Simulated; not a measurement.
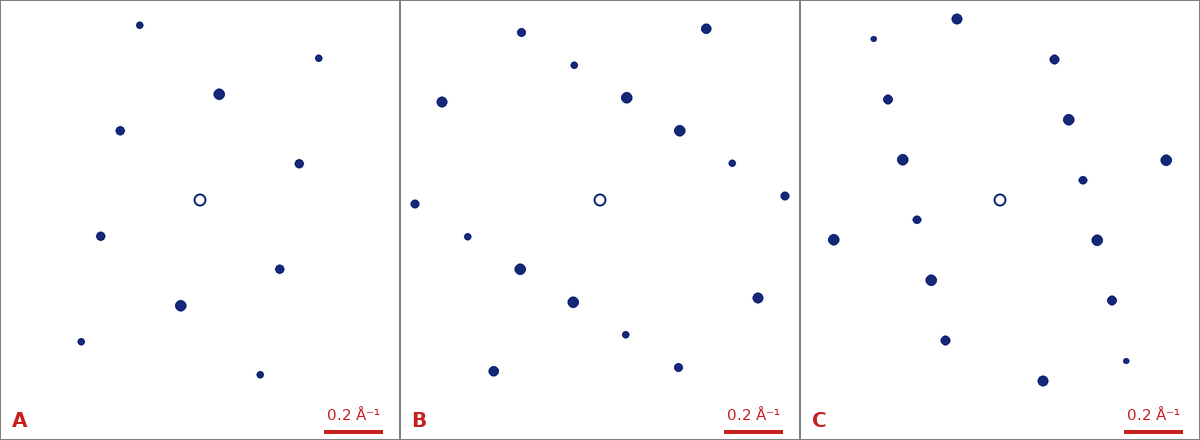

Simulated selected-area electron diffraction patterns (200 kV, kinematic approximation, thin crystal, B = 0.5 Å² for all atoms).

All three come from Lu, space group P6/mmm (No. 191), a = 5.324 Å, c = 3.344 Å (hexagonal axes). Structure: the input geometry of an electronic-structure calculation (not necessarily at equilibrium); the starting structure was generated, so it need not be a known form of this composition.

```tsv
atom	site	symmetry	x	y	z
Lu	1a	6/mmm	0.0000	0.0000	0.0000
Lu	2d	-6m2	0.3333	0.6667	0.5000
```

Question: Assign the zone axes [100], [101], [211] to A, B and C.

Answer: A is [211]: centred rectangular net of -1 1 1 at d = 2.71 Å and 0 -1 1 at d = 2.71 Å, at 61.1°. B is [101]: centred rectangular net of 0 1 0 (itself too weak to see) at d = 4.61 Å and 1 0 -1 at d = 2.71 Å, at 72.9°. C is [100]: rectangular net of 0 1 0 (itself too weak to see) at d = 4.61 Å and 0 0 1 at d = 3.34 Å, at 90.0°.

Timing: the calculation behind this (3 atoms in its input) needed 11 s on 2 threads of Arm Neoverse V2. The host was shared, so the time is rough. The program was a development build.
